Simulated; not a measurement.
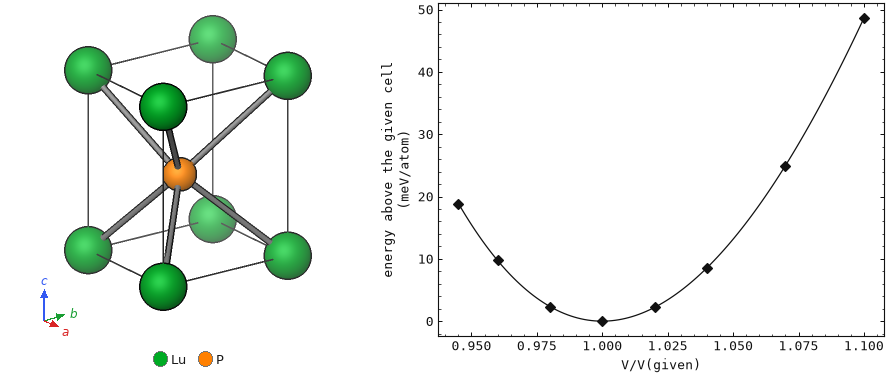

Plotted: energy above the given cell against V/V(given) for LuP, space group P-6m2 (No. 187) (cell built by us, not taken from a database). The conventional cell is drawn beside the plot.

Structure:
```
Lu P
1.0
     3.81941    0.00000    0.00000
    -1.90971    3.30771    0.00000
     0.00000    0.00000    3.47572
Lu P
1 1
Direct
  0.00000 0.00000 0.00000
  0.66667 0.33333 0.50000
```

Method: plane-wave density functional theory, PAW datasets, Gaussian smearing 0.05 eV: equation of state, the given cell scaled in volume with shape and atoms relaxed at each volume (as far as symmetry leaves them free); third-order Birch-Murnaghan fit. Level: PBE, no spin polarisation.

PAW set soft_2; wave cutoff 420 eV; k mesh 10×10×10.

V(given) is 21.96 Å³/atom.

From this curve and the settings, what does the calculation give for the pressure at the same points?

The pressure falls from 5.2 GPa at V/V(given) 0.945 to −6.6 GPa at 1.100, and changes sign near 1.000.

| V/V(given) | pressure (GPa) |
| --- | --- |
| 0.945 | 5.2 |
| 0.960 | 3.7 |
| 0.980 | 1.7 |
| 1.000 | 0.0 |
| 1.020 | −1.6 |
| 1.040 | −3.0 |
| 1.070 | −4.9 |
| 1.100 | −6.6 |

Wall-clock times with 2 atoms in the input, where recorded: PBE fixed-volume relaxation (7 runs), 15 to 17 s each; PBE single point, 20 s. They ran on 2 threads of Arm Neoverse V2. Each time covers all that its run computed. The hosts were shared with other jobs. The program was a development build.
